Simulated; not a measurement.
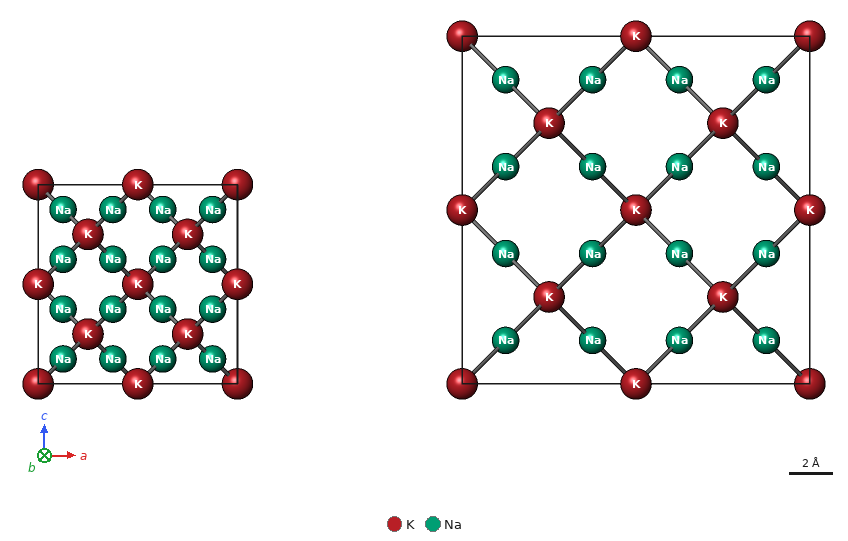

Two geometries of a crystal of KNa2 (built on the beta-cristobalite_227 type) (coarse preliminary run), drawn at one scale. One is the start of a relaxation, the other its converged end. A ball-and-stick model of the conventional cell (4 times the calculation's cell), seen along the b axis. Lengths and directions refer to the drawn axes.

Theory: DFT PBE, scalar-relativistic, plane waves, PAW. (plane-wave cutoff 420 eV; k-point mesh 4 × 4 × 4; occupations gaussian; smearing width 0.1 eV; no spin polarisation; cell and atoms relaxed; force threshold 0.04 eV/Å; at most 70 steps)

Q: Which one is relaxed?

A: The right one is the relaxed one. Case: beta-cristobalite type (Fd-3m, No. 227). The atoms keep their places relative to the cell (all moves are under 0.005 Å). Cell: a = b = c 9.441 → 16.470 Å (+74.5 %). Volume +430.9 %. Some distances before and after: K–Na 2.044 → 3.566 Å. The space group stays Fd-3m (No. 227). After 17 accepted moves (20 points after the start) the energy has fallen by 2808 meV per atom. All forces vanish by symmetry, so only the cell relaxes. The pressure goes from 21.22 to 0.17 GPa. The SCF was repeated 3 times at an unchanged geometry on a basis and grid sized afresh for the cell, which shifted the energy by 220 meV per atom at most.

Run time: the PBE cell relaxation behind this (6 atoms in its input) took 3.2 min of wall time on one thread of Arm Neoverse V1, with a peak memory of 0.97 GiB. Command: `dft run input.yaml --threads 1 --pin off --max-ram 2560MiB --backend cpu --events-out ev --progress --plain --runs-dir out`. The host was shared with other jobs. The program was a development build.
